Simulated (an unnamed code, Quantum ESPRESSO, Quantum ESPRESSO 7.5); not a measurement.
**Thickness dependence of 2H-MoS2**

What does each added layer of 2H-MoS2 bring in screening, and what does it do to the gap?

Method: plane-wave DFT, PBE, GBRV ultrasoft pseudopotentials (geometry by the unnamed code with PAW datasets; geometry under PBE and PBE-D3(BJ)), in Quantum ESPRESSO 7.5.

## Step 1: Starting point

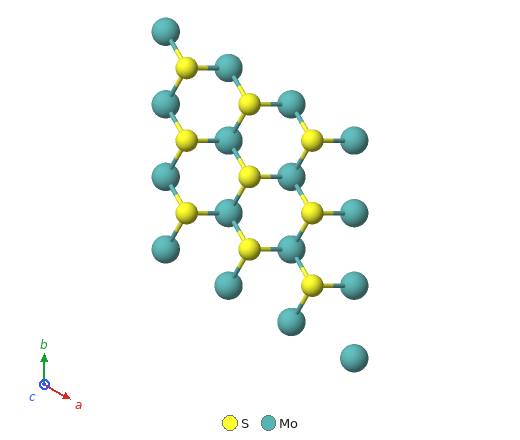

The cell as given, from above (sulfur yellow, molybdenum teal). 3×3×1 cells are drawn. Bonds to atoms that aren't drawn are left out. Some periodic images of atoms are drawn too.

The cell holds 3 atoms: 2 S and 1 Mo. Cell: a = 3.180 Å, b = 3.180 Å, c = 20.263 Å, α = 90.0°, β = 90.0°, γ = 120.0°. It derives from MoS2. Vacuum lies along c.

## Step 2: Geometry from the unnamed code, 1 layer

A relaxation in the unnamed code fixes the structure of this slab for the runs on it.

input.yaml

```yaml
crystal:
  lattice:
    - [3.18, 0.0, 0.0]
    - [-1.59, 2.753960784, 0.0]
    - [0.0, 0.0, 20.262597738]
  atoms:
    - { symbol: S, position: [0.3333333333, 0.6666666667, 0.419492116] }
    - { symbol: Mo, position: [0.0, 0.0, 0.5] }
    - { symbol: S, position: [0.3333333333, 0.6666666667, 0.580507884] }
kpoints:
  mp_grid: { grid: [12, 12, 1] }
hamiltonian:
  xc: pbe
scf:
  occupations: { method: fermi_dirac, width: 0.05 }
  convergence: { dr2_threshold: 1.0e-08 }
efield:
  axis: 3
  dipole_correction: true
  ramp_position: 0.97
  ramp_width: 0.04
relax:
  f_tol: 0.01
  cell: { fix: [c, alpha, beta] }
output:
  write_potential: true
  write_density: true
  volumetric_format: npy
```

The run is started by

```console
> dft run input.yaml --threads 4 --pin off --max-ram 8192MiB --backend cpu --events-out ev --progress --plain --runs-dir out
```

Numbers of over 12 decimals in the logs are rounded to 6 here.

The log of the run:

```text
Warning: relax.cell: scf.convergence.dr2_threshold = 1e-8 eV is looser than the 3e-10 eV advised for a relaxation that steers and ends on the stress (1e-10 eV for each atom of the cell: 3). What an SCF threshold leaves in a stress goes as its square root, and in the free energy as the threshold itself, and one threshold admits the most on a small cell: [figures from the program's tests cut] Set scf.convergence.dr2_threshold to 3e-10 eV or tighter. The threshold is an SCF's pass mark: one that does not reach it within its budget of iterations ends unconverged, or closes short of it on a stop that the run arms, and scf.convergence.dr2_threshold's page says what that costs each kind of run
Engine: dft, aarch64-unknown-linux-gnu
Pseudopotentials: kind: paw
Pseudopotential: S, paw, valence charge 6, recommended cutoff 420 eV (normal), S.paw
Pseudopotential: Mo, paw, valence charge 14, recommended cutoff 420 eV (normal), Mo.paw
Functional definition: PBE
  parameter kappa = 0.804
  parameter beta = 0.066725
  exchange = pbe_x(kappa = kappa, mu = beta*pi^2/3)
  correlation = pbe_c(beta = beta)
Crystal: 3 atoms, lattice volume = 177.452 Å³
Basis set: ecut = 420 eV, 3499 PW (Γ), exchange–correlation on 48×48×288 points (8 copies of the dense FFT grid, shifted against one another)
Bands: 17, of which v1, the nominal top of the filled ones, is band 13 counted from 1 (12 counted from 0)
Symmetry: 6 space group operations
k-points: 19 of 144 (time reversal used)
Non-local potential: S, projectors of the file, l = 0: 2, l = 1: 2, l = 2: 2
Non-local potential: Mo, projectors of the file, l = 0: 3, l = 1: 2, l = 2: 2, l = 3: 1
PAW form: soft (Blöchl's): semilocal exchange-correlation on the pseudo side does not see the compensation charge
PAW one-centre angular grid: S, 110 points (default); XC on 64 Gauss nodes
PAW one-centre angular grid: Mo, 590 points (default); XC on 64 Gauss nodes
Initial density: superposition of atomic densities (neutral atoms: chi_scale 0, normalization atom), corrected by the library's trained network
Initial wavefunctions: pseudopotential atomic-orbital guess
Functional: x = pbe(κ = 0.804, μ = 0.219515), c = pbe(β = 0.066725)
SCF iter   1: F=—  HF=-6762.728863 eV  |F-HF|=—  |Δ(HF+E_count)|=         —  Δρ=3.00e-3  dr2=4.93e-3  ethr=1.77e-3  p=0.000 e·Å  D=1.38e-4 V/Å  ΔV_dip=-0.00 eV  dr2_dipole=2.55e-7  V_vac-E_F(+/−)=5.12/5.13 eV  ⟨swp⟩=10.0  Hψ=2348  notcnv=0
efield: sawtooth ramp at fractional position 0.9700 (set: `efield.ramp_position`, or a place that a band, a saddle search or an elastic batch's reference lends), width 0.0400; the density the first Hamiltonian is built on has a dipole p = 0.000 e·Å; the dipole correction subtracts the counter field D = 1.38e-4 V/Å, which shifts the + side's vacuum level by -0.00 eV against the − side's; the planar-averaged density in the ramp window peaks in size at 2.8e-5 e/Å³
preconditioner: auto → none  [insulator: Δε(μ)=1.673 eV  Ē_g=7.767 eV  σ=0.050 eV  W_gap=1.00  n_scr=12 (ndim 8)  ℏωp=11.8 eV  f_vac=0.660  D(μ)=0.00/eV (n_scr^D=0)  ε∞_Penn≈3.3]
SCF iter   2: F=—  HF=-6762.735215 eV  |F-HF|=—  |Δ(HF+E_count)|=   6.35e-3  Δρ=1.83e-3  dr2=7.11e-3  ethr=1.90e-5  p=-0.000 e·Å  D=-2.23e-4 V/Å  ΔV_dip=0.00 eV  dr2_dipole=5.36e-6  V_vac-E_F(+/−)=5.13/5.13 eV  ⟨swp⟩=2.2  Hψ=760  notcnv=0
SCF iter   3: F=—  HF=-6762.737950 eV  |F-HF|=—  |Δ(HF+E_count)|=   2.73e-3  Δρ=1.88e-3  dr2=1.61e-2  ethr=1.90e-5  p=0.001 e·Å  D=9.18e-4 V/Å  ΔV_dip=-0.02 eV  dr2_dipole=5.58e-5  V_vac-E_F(+/−)=4.98/5.00 eV  ⟨swp⟩=2.1  Hψ=551  notcnv=0  recentre
SCF iter   4: F=—  HF=-6762.735415 eV  |F-HF|=—  |Δ(HF+E_count)|=   2.54e-3  Δρ=1.24e-3  dr2=7.04e-4  ethr=1.90e-5  p=-0.000 e·Å  D=-3.64e-4 V/Å  ΔV_dip=0.01 eV  dr2_dipole=1.13e-5  V_vac-E_F(+/−)=5.08/5.08 eV  ⟨swp⟩=2.0  Hψ=432  notcnv=0
SCF iter   5: F=—  HF=-6762.737104 eV  |F-HF|=—  |Δ(HF+E_count)|=   1.69e-3  Δρ=2.75e-4  dr2=8.18e-5  ethr=2.71e-6  p=0.000 e·Å  D=4.17e-4 V/Å  ΔV_dip=-0.01 eV  dr2_dipole=1.26e-5  V_vac-E_F(+/−)=5.04/5.04 eV  ⟨swp⟩=2.0  Hψ=466  notcnv=0
SCF iter   6: F=—  HF=-6762.737116 eV  |F-HF|=—  |Δ(HF+E_count)|=   1.14e-5  Δρ=2.69e-5  dr2=1.26e-6  ethr=3.15e-7  p=-0.000 e·Å  D=-3.47e-5 V/Å  ΔV_dip=0.00 eV  dr2_dipole=6.58e-8  V_vac-E_F(+/−)=5.04/5.04 eV  ⟨swp⟩=2.1  Hψ=482  notcnv=0
SCF iter   7: F=—  HF=-6762.737103 eV  |F-HF|=—  |Δ(HF+E_count)|=   1.28e-5  Δρ=1.54e-5  dr2=1.83e-7  ethr=4.85e-9  p=0.000 e·Å  D=1.55e-6 V/Å  ΔV_dip=-0.00 eV  dr2_dipole=1.04e-9  V_vac-E_F(+/−)=5.04/5.04 eV  ⟨swp⟩=2.1  Hψ=548  notcnv=0
SCF iter   8: F=—  HF=-6762.737103 eV  |F-HF|=—  |Δ(HF+E_count)|=   4.01e-7  Δρ=3.69e-6  dr2=1.36e-8  ethr=7.04e-10  p=-0.000 e·Å  D=-9.74e-6 V/Å  ΔV_dip=0.00 eV  dr2_dipole=1.04e-9  V_vac-E_F(+/−)=5.04/5.04 eV  ⟨swp⟩=2.0  Hψ=563  notcnv=0
SCF iter   9: F=-6762.737103 eV  HF=-6762.737103 eV  |F-HF|=3.18e-8  |Δ(HF+E_count)|=   6.74e-8  Δρ=1.51e-6  dr2=1.45e-9  ethr=3.85e-11  p=-0.000 e·Å  D=-1.58e-6 V/Å  ΔV_dip=0.00 eV  dr2_dipole=6.40e-12  V_vac-E_F(+/−)=5.04/5.04 eV  ⟨swp⟩=9.9  Hψ=2197  notcnv=0
SCF 1 converged in 9 iterations: F = -6762.737103 eV  dr2 = 1.45e-9
  greatest PAW one-centre occupation: 0.998 electrons in one spin orbital (limit 2), on the Mo atom at site 1 (counted from 0), in its partial waves of l = 0
relax step   1: F+E_penalty+E_count = -6762.73710330 eV  Δ(F+E_penalty+E_count) = +0.000e0 eV  max|allowed force component| = 1.139e0 eV/Å  Δτ_max = 0.0000 Å  P = -1.746 GPa  Ω = 177.452 Å³  fix = [c, alpha, beta]  reactions: c -3.354 GPa  (9 SCF iters, accepted)
Crystal: 3 atoms, lattice volume = 183.165 Å³
Basis set: ecut = 420 eV, 3631 PW (Γ), exchange–correlation on 48×48×288 points (8 copies of the dense FFT grid, shifted against one another)
Initial density: handed on by an earlier stage of this run
Initial wavefunctions: those handed on with the density
iter 1 solved again at ethr=2.20e-4 eV; its pass at ethr=3.10e-3 eV (dr2=5.72e-2 eV) is discarded
SCF iter   1: F=—  HF=-6762.768718 eV  |F-HF|=—  |Δ(HF+E_count)|=         —  Δρ=5.80e-3  dr2=6.68e-2  ethr=2.20e-4  p=-0.000 e·Å  D=-1.60e-6 V/Å  ΔV_dip=0.00 eV  dr2_dipole=9.92e-12  V_vac-E_F(+/−)=5.16/5.16 eV  ⟨swp⟩=1.8  Hψ=2466  notcnv=0
[...]
SCF iter   7: F=—  HF=-6762.815596 eV  |F-HF|=—  |Δ(HF+E_count)|=   3.54e-5  Δρ=1.49e-5  dr2=1.83e-6  ethr=1.21e-7  p=0.000 e·Å  D=8.15e-5 V/Å  ΔV_dip=-0.00 eV  dr2_dipole=4.13e-7  V_vac-E_F(+/−)=5.09/5.09 eV  ⟨swp⟩=2.0  Hψ=430  notcnv=0
SCF iter   8: F=—  HF=-6762.815582 eV  |F-HF|=—  |Δ(HF+E_count)|=   1.36e-5  Δρ=3.48e-6  dr2=1.41e-8  ethr=7.05e-9  p=0.000 e·Å  D=7.17e-6 V/Å  ΔV_dip=-0.00 eV  dr2_dipole=1.01e-10  V_vac-E_F(+/−)=5.09/5.09 eV  ⟨swp⟩=2.1  Hψ=458  notcnv=0
SCF iter   9: F=-6762.815582 eV  HF=-6762.815582 eV  |F-HF|=4.38e-9  |Δ(HF+E_count)|=   1.93e-9  Δρ=1.28e-6  dr2=5.36e-9  ethr=3.85e-11  p=-0.000 e·Å  D=-5.48e-6 V/Å  ΔV_dip=0.00 eV  dr2_dipole=1.60e-11  V_vac-E_F(+/−)=5.09/5.09 eV  ⟨swp⟩=10.9  Hψ=2406  notcnv=0
SCF 3 converged in 9 iterations: F = -6762.815582 eV  dr2 = 5.36e-9
relax step   3: F+E_penalty+E_count = -6762.81558223 eV  Δ(F+E_penalty+E_count) = -6.104e-2 eV  max|allowed force component| = 8.208e-2 eV/Å  Δτ_max = 0.0660 Å  P = -0.166 GPa  Ω = 178.217 Å³  energy of the carried Pulay correction = -2.451e-5 eV  fix = [c, alpha, beta]  reactions: c -0.232 GPa  (9 SCF iters, accepted)
[...]
relax step   4: F+E_penalty+E_count = -6762.81599527 eV  Δ(F+E_penalty+E_count) = -4.130e-4 eV  max|allowed force component| = 6.422e-3 eV/Å  Δτ_max = 0.0034 Å  P = -0.014 GPa  Ω = 177.994 Å³  energy of the carried Pulay correction = -1.739e-5 eV  fix = [c, alpha, beta]  reactions: c -0.019 GPa  (7 SCF iters, accepted)
Initial wavefunctions: pseudopotential atomic-orbital guess (no wavefunctions were taken with the density)
iter 1 solved again at ethr=1.77e-7 eV; its pass at ethr=3.10e-3 eV (dr2=4.61e-5 eV) is discarded
SCF iter   1: F=—  HF=-6762.815813 eV  |F-HF|=—  |Δ(HF+E_count)|=         —  Δρ=1.91e-5  dr2=1.61e-8  ethr=1.77e-7  p=-0.000 e·Å  D=-9.13e-7 V/Å  ΔV_dip=0.00 eV  dr2_dipole=1.03e-11  V_vac-E_F(+/−)=5.09/5.09 eV  ⟨swp⟩=4.6  Hψ=3586  notcnv=0
efield: sawtooth ramp at fractional position 0.9700 (set: `efield.ramp_position`, or a place that a band, a saddle search or an elastic batch's reference lends), width 0.0400; the density the first Hamiltonian is built on has a dipole p = -0.000 e·Å; the dipole correction subtracts the counter field D = -9.13e-7 V/Å, which shifts the + side's vacuum level by +0.00 eV against the − side's; the planar-averaged density in the ramp window peaks in size at 2.1e-6 e/Å³
eigensolver tolerance schedule: the retry pair's looser diagonalisation over-reported the residual by 2858.13 of it (diagonalisation noise at 0.20 of the residual, at the tolerance the schedule requests for it); recorded, not acted on — ethr = c·dr2/N_el stays at c = 1.0e-1
preconditioner: auto → none  [insulator: Δε(μ)=1.657 eV  Ē_g=8.018 eV  σ=0.050 eV  W_gap=1.00  n_scr=12 (ndim 8)  ℏωp=11.8 eV  f_vac=0.668  D(μ)=0.00/eV (n_scr^D=0)  ε∞_Penn≈3.2]
SCF iter   2: F=—  HF=-6762.815958 eV  |F-HF|=—  |Δ(HF+E_count)|=   1.45e-4  Δρ=9.61e-6  dr2=9.00e-9  ethr=3.85e-11  p=0.000 e·Å  D=1.38e-6 V/Å  ΔV_dip=-0.00 eV  dr2_dipole=2.61e-10  V_vac-E_F(+/−)=5.09/5.09 eV  ⟨swp⟩=9.9  Hψ=2931  notcnv=0
SCF iter   3: F=—  HF=-6762.815998 eV  |F-HF|=—  |Δ(HF+E_count)|=   4.00e-5  Δρ=4.78e-6  dr2=7.10e-8  ethr=3.46e-11  p=-0.000 e·Å  D=-1.22e-5 V/Å  ΔV_dip=0.00 eV  dr2_dipole=7.97e-9  V_vac-E_F(+/−)=5.09/5.09 eV  ⟨swp⟩=3.5  Hψ=646  notcnv=0  recentre
SCF iter   4: F=—  HF=-6762.816010 eV  |F-HF|=—  |Δ(HF+E_count)|=   1.24e-5  Δρ=1.47e-6  dr2=1.00e-8  ethr=3.46e-11  p=0.000 e·Å  D=5.46e-6 V/Å  ΔV_dip=-0.00 eV  dr2_dipole=2.35e-9  V_vac-E_F(+/−)=5.09/5.09 eV  ⟨swp⟩=3.5  Hψ=593  notcnv=0
SCF iter   5: F=-6762.816013 eV  HF=-6762.816011 eV  |F-HF|=1.77e-6  |Δ(HF+E_count)|=   1.29e-6  Δρ=8.89e-7  dr2=6.99e-10  ethr=3.46e-11  p=-0.000 e·Å  D=-2.24e-6 V/Å  ΔV_dip=0.00 eV  dr2_dipole=1.25e-10  V_vac-E_F(+/−)=5.09/5.09 eV  ⟨swp⟩=9.0  Hψ=2038  notcnv=0
SCF 5 converged in 5 iterations: F = -6762.816013 eV  dr2 = 6.99e-10
relax step   5: F+E_penalty+E_count = -6762.81601305 eV  Δ(F+E_penalty+E_count) = -1.777e-5 eV  max|allowed force component| = 6.442e-3 eV/Å  Δτ_max = 0.0000 Å  P = -0.013 GPa  Ω = 177.994 Å³  fix = [c, alpha, beta]  reactions: c -0.018 GPa  stress off target by 1.11e-2 GPa on what of the cell is left free  SCF on the basis re-selected at this cell (its energy is not comparable with the rows above)  (5 SCF iters)
basis re-selected at this cell: Δ(F+E_penalty+E_count) = -1.777e-5 eV, ΔP = +0.000 GPa vs the last step (what re-selecting the basis moved, of the pressure what is left beyond the Pulay correction that the steps carried, after the strain that the cell walked since its last selection, with what the two solves' SCF thresholds leave and, on support functions, any second-order correction that the steps lacked; it is no m [...]
WARN: The input density's exchange-correlation potential varies sharply where the density is thin. Do not read a vacuum level from v_tot or v_xc, or from such a field of the output density. On a cell that repeats whose density bears no net charge and no dipole along the vacuum's axis use v_es (v_loc + v_h of the components); under efield.dipole_correction with no amplitude use v_es + v_field, which holds any external [...]
SCF converged after 5 iterations
Free energy (F): -6762.816013 eV
Harris-Foulkes:  -6762.816011 eV  (|F-HF|=1.77e-6)
Internal energy: -6762.816013 eV  (E = F + TS)
E sigma→0 (E₀):  -6762.816013 eV
Fermi energy:    -0.222143 eV
Dipole field:    D = 0.000014 V/Å  (p = 0.000013 e·Å, saw-weighted, corrected)
Work function:   Φ+ = 5.0921 eV   Φ− = 5.0924 eV
Levels:          The Fermi level and band energies are counted from a zero that moves with the ramp; work functions are not
--- Per-component energies (eV) ---
  E_band       = -449.420550
  E_kinetic    = 654.870611
  E_local      = -16265.346521  (includes V_loc(G=0)·N_el)
  E_nonlocal   = 199.059956
  E_hartree    = 7759.796234
  E_xc         = -378.026057
  E_vxc        = -404.332034  (∫ρ·V_xc dr)
  E_paw        = -4401.469048  (= ΣΔE_a)
  E_vpaw       = -153.265961  (= ΣTr[D̂ρ^β])
  E_aug_tail   = 0.000043  (compensation charges beyond the density's cutoff)
  E_efield     = 0.000000  (sawtooth field / dipole correction)
  E_vefield    = -0.000072  (∫n·V_field dr)
  E_ewald      = 5668.298770
  E_smearing   = -0.000000  (= −TS)
  E_closure    = -0.000000  (closes the sum)
  Σ components = -6762.816013   (vs F -6762.816013, Δ=0.00e0)
--- Forces (eV/Å), atoms counted from 1 ---
  atom   1  S      0.00000000    -0.00000000     0.00643984
  atom   2  Mo     0.00000000    -0.00000000    -0.00000709
  atom   3  S      0.00000000    -0.00000000    -0.00643828
  max |Σ_I F_I| component: 5.52e-6 eV/Å
--- Stress (GPa, compression-positive) ---
       -0.011077       0.000000       0.000000
        0.000000      -0.011077      -0.000000
        0.000000      -0.000000      -0.018056
  P = ⅓ Tr σ = -0.0134 GPa (-0.134 kbar)
--- Band table (eV; the first three rows and the last of 19) ---
  k-point 0: bands = [... 9 lower, -2.8359, -2.5738, -2.5738, -1.0709, 1.6828, 1.6828, 1.9298, 1.9298]
  k-point 1: bands = [... 9 lower, -3.3277, -2.7361, -2.2382, -1.1229, 1.5496, 1.6543, 1.8146, 1.8613]
  k-point 2: bands = [... 9 lower, -3.2732, -3.1187, -2.1460, -1.3569, 1.2250, 1.4960, 1.5466, 2.2709]
  k-point 18: bands = [... 9 lower, -4.6116, -3.9318, -3.2115, -1.0894, 0.5857, 1.9892, 2.4555, 3.7711]
--- Relaxed structure (4 steps of the walk, 4 accepted, 1 SCFs on fresh bases) ---
  F+E_penalty+E_count = -6762.81601305 eV   max|allowed force component| = 6.442e-3 eV/Å   (the final SCF, on the basis selected at the relaxed cell)
  cell:  # Å, volume = 177.9940 Å³
    - [3.184856, 0, 0]
    - [-1.592428, 2.758167, 0]
    - [0, 0, 20.262597738]
  atoms:
    - { symbol: S, position: [0.333333, 0.666667, 0.422864] }
    - { symbol: Mo, position: [0, -2.878355989888598e-17, 0.500000] }
    - { symbol: S, position: [0.333333, 0.666667, 0.577136] }
```

Run time: 8 s. Hardware: 4 threads of Arm Neoverse V1, shared host; peak memory 0.45 GiB; 28 s of CPU time.

Relaxation path:

```
step  energy less that of the first step (eV)  largest force component (eV/Å)  pressure (GPa)  volume (Å³)
   1                                   0.0000                          1.1387           -1.75       177.45
   2                                  -0.0174                          0.9256            0.63       183.16
   3                                  -0.0785                          0.0821           -0.17       178.22
   4                                  -0.0789                          0.0064           -0.01       177.99
  5*                                  -0.0789                          0.0064           -0.01       177.99
```

Relaxation steps marked * repeat the geometry before them on a plane-wave basis chosen anew for their cell, so energy and pressure can jump there.

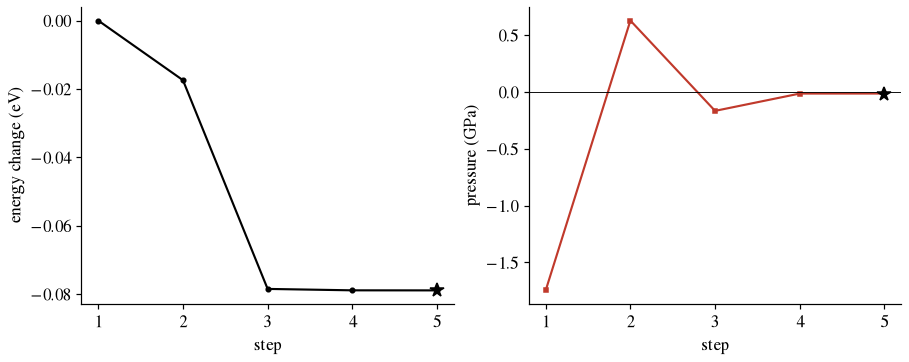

Energy and pressure along the relaxation. Stars mark steps on a basis chosen anew.

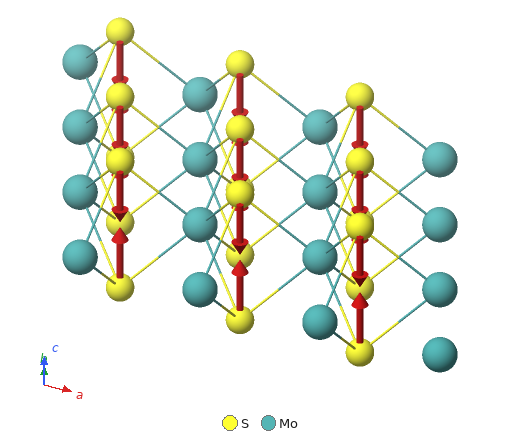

Displacements in the relaxation, exaggerated, measured against the changing cell; the longest in the cell stands for 0.07 Å. Bonds to atoms that aren't drawn are left out. 3×3×1 cells are drawn. Some periodic images of atoms are drawn too.

```
cell as run  before  after  change
      a (Å)   3.180  3.185  +0.2 %
      b (Å)   3.180  3.185  +0.2 %
```

The atoms that moved most (Å, along periodic axes as changes of fractional coordinates times the final cell, across vacuum about the mean position):

```
atom     dx     dy      dz  length
  S1  0.000  0.000   0.068   0.068
  S3  0.000  0.000  -0.068   0.068
```

The relaxed structure:

```xyz
3
Lattice="3.1849 0.0000 0.0000 -1.5924 2.7582 0.0000 0.0000 0.0000 20.2626" Properties=species:S:1:pos:R:3
S     0.0000    1.8388    8.5683
Mo    0.0000    0.0000   10.1313
S     0.0000    1.8388   11.6943
```

Read from the output:

| Item | Value |
| --- | --- |
| free energy | -6762.8160 eV |
| Fermi energy | -0.2221 eV |
| gap by band count | 1.657 eV |
| symmetry operations | 6 |
| dipole along the normal | 1.35e-5 e·Å |
| vacuum level at the upper face over a Fermi level inside the gap | 5.092 eV |
| vacuum level at the lower face over a Fermi level inside the gap | 5.092 eV |

[end of part 1 of 8]

[Logs are printed without paths, hosts, clocks, repeated set-up lines and the standing remarks that a program may print on its own settings, such as how far it seeks lower states.]

[Hosts, paths, dates, database ids (printed as entryN), source tags and the programs' standing remarks are cut or masked in the printed files.]

[Maps of the electrostatic potential energy from the unnamed code leave out the sawtooth potential of an applied field or a dipole correction, so their vacuum need not be flat; planar profiles and work functions include it.]
